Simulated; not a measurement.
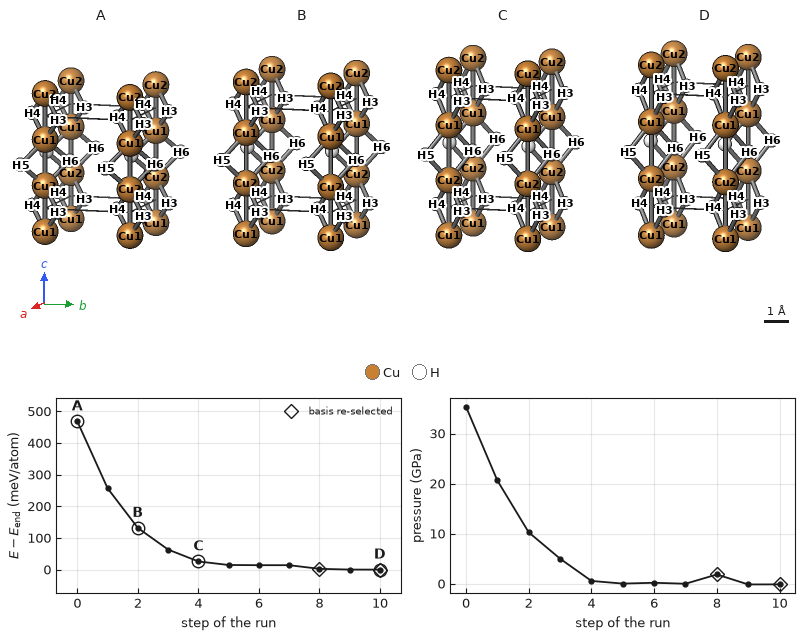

Frames of a relaxation of crystalline CuH2 (a generated structure, set up in P4_2/mcm) (coarse preliminary run), marked on the history of the run. Style: ball-and-stick. Shown: the cell of the calculation, slightly off an axis.

Computed with DFT PBE, scalar-relativistic, plane waves, PAW. (plane-wave cutoff 420 eV; k-point mesh 6 × 6 × 4; occupations gaussian; smearing width 0.1 eV; no spin polarisation; cell and atoms relaxed; force threshold 0.04 eV/Å; at most 70 steps)

Q: Describe the path.

A: The energy falls by 468 meV per atom in 8 accepted moves (10 points after the start). Largest force component: 0.68 eV/Å at the start, 0.018 eV/Å at the end. The pressure goes from 35.37 to −0.13 GPa. The SCF was repeated twice at an unchanged geometry on a basis and grid sized afresh for the cell, which shifted the energy by 11.5 meV per atom at most. The largest moves relative to the cell, 0.087 Å, are those of H3, H4, H5 and H6. H3 goes along [1 1 0]. Cu stays in place. Cell: a = b 3.733 → 3.265 Å (−12.5 %), c 3.919 → 4.836 Å (+23.4 %). Volume −5.6 %. Near-neighbour distances that change, for instance: Cu1–Cu2 1.959 → 2.418 Å, Cu1–H3 1.530 → 1.644 Å. Among the angles between lasting bonds that change: Cu1–H4–Cu2 79.7° → 94.7°, H3–Cu2–H4 100.3° → 85.3°, H3–Cu2–H5 114.2° → 122.7°. The space group stays P4_2/mcm (No. 132). Cost: 40 s on 1 thread of Intel(R) Xeon(R) Processor @ 2.70GHz (shared host), peak memory 0.37 GiB. Energy changes below include the shifts from bases selected anew. From step 0 to 2: volume +9.3 %, energy −337 meV per atom. From step 2 to 4: H atoms move most (0.02 Å), volume −5.3 %, energy −106 meV per atom. From step 4 to 10: H atoms move most (0.06 Å), volume −8.8 %, energy −25.8 meV per atom.

| step | E − E(0), meV/atom | largest force component, eV/Å | pressure, GPa | volume, Å³/atom | note |
| --- | --- | --- | --- | --- | --- |
| 0 | 0.00 | 0.6790 | 35.37 | 9.103 |  |
| 1 | -211.18 | 0.3401 | 20.62 | 9.564 |  |
| 2 | -336.53 | 0.0950 | 10.27 | 9.952 |  |
| 3 | -404.74 | 0.1487 | 5.01 | 10.032 |  |
| 4 | -442.32 | 0.0794 | 0.56 | 9.425 |  |
| 5 | -453.51 | 0.0477 | 0.03 | 8.590 |  |
| 6 | -454.09 | 0.0163 | 0.19 | 8.379 |  |
| 7 | -454.12 | 0.0008 | 0.00 | 8.439 |  |
| 8 | -465.61 | 0.0005 | 1.85 | 8.439 | same geometry, new basis |
| 9 | -467.93 | 0.0184 | -0.14 | 8.595 |  |
| 10 | -468.11 | 0.0183 | -0.13 | 8.595 | same geometry, new basis |

Limits of the set-up: the k-point mesh may be coarse for a cell with partly filled bands.
